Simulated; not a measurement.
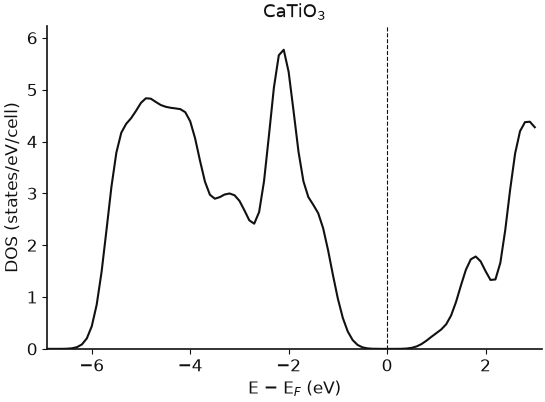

Density of states. Energies are counted from the Fermi level. The DOS curve is built from the levels of the k mesh with Gaussians 0.55 eV wide, which also blur the band edges; ripples of that width can come from the mesh.

System: cubic perovskite-type CaTiO₃, space group Pm-3m (No. 221), 5 atoms in the cell, relaxed with r2SCAN.

```cif
data_structure
_symmetry_space_group_name_H-M 'Pm-3m'
_symmetry_Int_Tables_number 221
_cell_length_a 3.8520
_cell_length_b 3.8520
_cell_length_c 3.8520
_cell_angle_alpha 90.000
_cell_angle_beta 90.000
_cell_angle_gamma 90.000
_cell_volume 57.16
loop_
_atom_site_label
_atom_site_type_symbol
_atom_site_symmetry_multiplicity
_atom_site_Wyckoff_symbol
_atom_site_fract_x
_atom_site_fract_y
_atom_site_fract_z
_atom_site_occupancy
Ca1 Ca 1 a 0.00000 0.00000 0.00000 1
Ti1 Ti 1 b 0.50000 0.50000 0.50000 1
O1 O 3 c 0.50000 0.50000 0.00000 1
```

Level of theory: PBE, built-in PAW set, no spin polarisation, no spin-orbit coupling, 6×6×6 k mesh, 420 eV cutoff.

**Is there a gap at the Fermi level, and how wide?**

There is a gap; over the k points computed it is 1.93 eV (indirect; the smallest direct gap on the k mesh is 2.38 eV).

LDA, GGA and most meta-GGA functionals understate gaps. The cell is at 4 GPa in this functional. CaTiO3 is cubic only at high temperature; at room temperature it is distorted.

Run time: the PBE band structure behind this (5 atoms in its input) needed 0.98 s of wall time on 4 threads of Intel Xeon at 2.6 GHz (Ice Lake), with a peak memory of 0.42 GiB. Command: `dft run input.yaml --threads 4 --pin off --max-ram 7372MiB --backend cpu --events-out ev --progress --plain --runs-dir out`. The host was shared with other jobs. The program was a development build.
